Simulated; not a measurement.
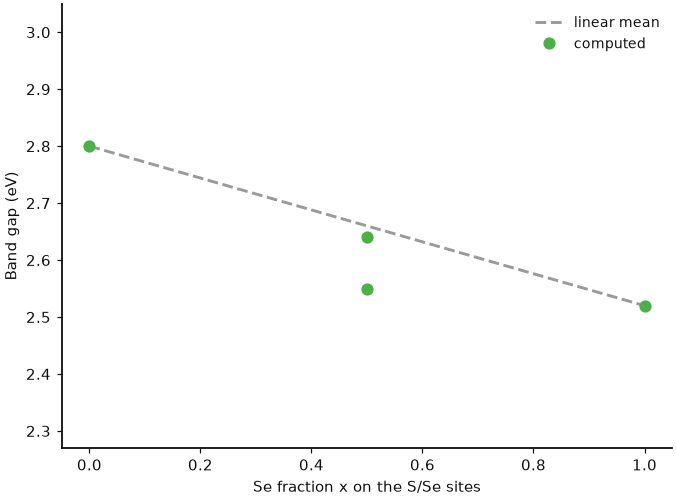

Band gap against composition for ordered alloys between CaS (x = 0) and CaSe (x = 1) on the rocksalt lattice, each cell relaxed with r2SCAN. Gaps are the smallest over the k points computed, and direct or indirect in the zone of each ordered cell. Level of theory: r2SCAN, built-in PAW set, no spin polarisation, no spin-orbit coupling.

Q: How large is the bowing?

A: With b = (linear mean − gap)/[x(1 − x)], the cells give 0.1 eV for Ca₂SeS ([001] layers) and 0.4 eV for Ca₂SeS ([111] layers).

```
  cell     x  atoms            space group  volume (Å³/atom)  gap (eV)      kind
   CaS  0.00      2                  Fm-3m             23.10      2.80  indirect
Ca₂SeS  0.50      4  P4/mmm ([001] layers)             24.64      2.64    direct
Ca₂SeS  0.50      4    R-3m ([111] layers)             24.59      2.55  indirect
  CaSe  1.00      2                  Fm-3m             26.13      2.52  indirect
```

The end compounds differ by 4.2 % in lattice parameter (cube root of the volume). Small ordered cells aren't random alloys; their gaps depend on the ordering. The PAW data sets were made with another functional. LDA, GGA and most meta-GGA functionals understate gaps. Ca₂SeS and CaSe: spin-orbit coupling is left out, which matters for Se. Ca₂SeS: the cell was built by a generator and needn't be a form met in nature.

Time and hardware: 4 timed runs behind this (r2SCAN single point; inputs of 2 to 4 atoms) needed 1.9 to 19 s of wall time each, on 2 to 4 threads of Arm Neoverse V1 or Intel Xeon at 2.5 GHz (Skylake/Cascade Lake), where recorded. Some hosts were shared, so the times are rough. The program was a development build.
